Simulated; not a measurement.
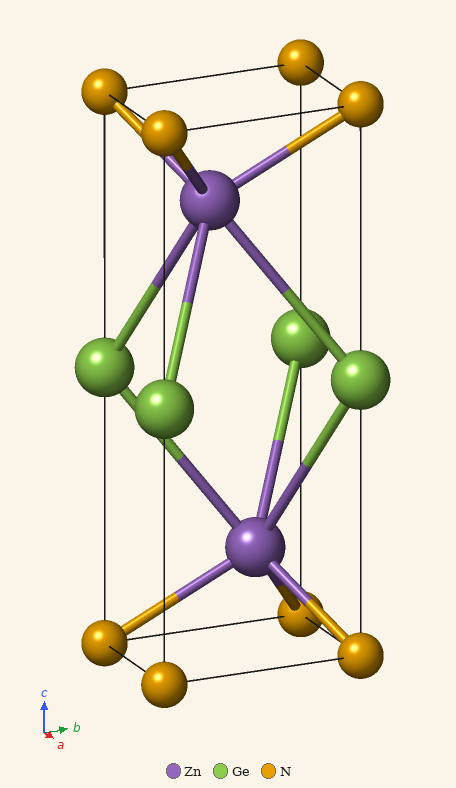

Crystal structure, ball-and-stick style, seen slightly off an axis. The edges of the conventional unit cell are marked. Cell: a = 3.16 Å, b = 3.16 Å, c = 6.59 Å, α = 90.00°, β = 90.00°, γ = 120.00°.

Starting structure: a structure type filled with these elements by a generator (whether the compound takes this form wasn't checked). Earlier steps of the study may have refined or changed the cell and positions. It was run through an electronic-structure code as a DFT input.

Notes on the structure:

The material is Zn$_{2}$GeN. The space group is P-3m1 (No. 164); the lattice is primitive hexagonal. There are 4 atoms in the cell: 2 Zn, 1 Ge, 1 N. Ge bonds to six Zn at about 2.9 Å. N is surrounded by six Zn in a distorted octahedral arrangement at about 2.1 Å. The bonds build a three-dimensional framework.

The numbers come from DFT PBE, scalar-relativistic, plane waves, PAW, using E_cut = 420 eV, k-grid 18×18×8, Gaussian smearing of 0.1 eV, no spin polarisation.

Is it conducting or gapped at this level?

No gap: in this calculation bands cross the Fermi level.

What charge does Bader's analysis assign to each element?

Zn +0.78 e; Ge -0.12 e; N -1.44 e.

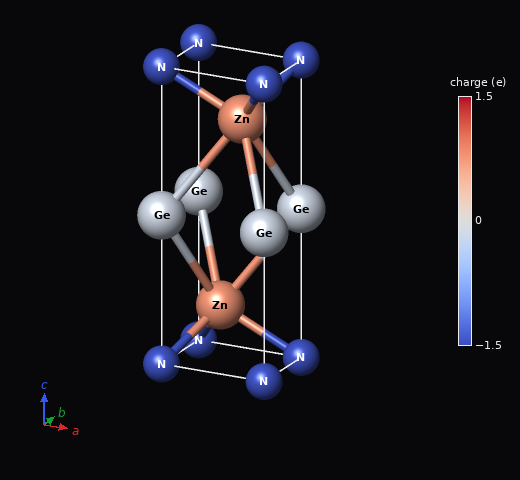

The atoms coloured by those charges. The run's cell of 4 atoms is drawn.

Do the forces and the stress vanish for this geometry?

Yes. All forces vanish to within 0.01 eV/Å. The pressure is 0.0 GPa, close to zero.

Timing: the PBE single point behind this (4 atoms in its input) took 1.7 min (wall time) on one thread of Arm Neoverse V1, with a peak memory of 0.77 GiB. Launch command: `dft run input.yaml --threads 1 --pin off --max-ram 2560MiB --backend cpu --events-out ev --progress --plain --runs-dir out`. The host was shared, so the time is rough. The program was a development build.
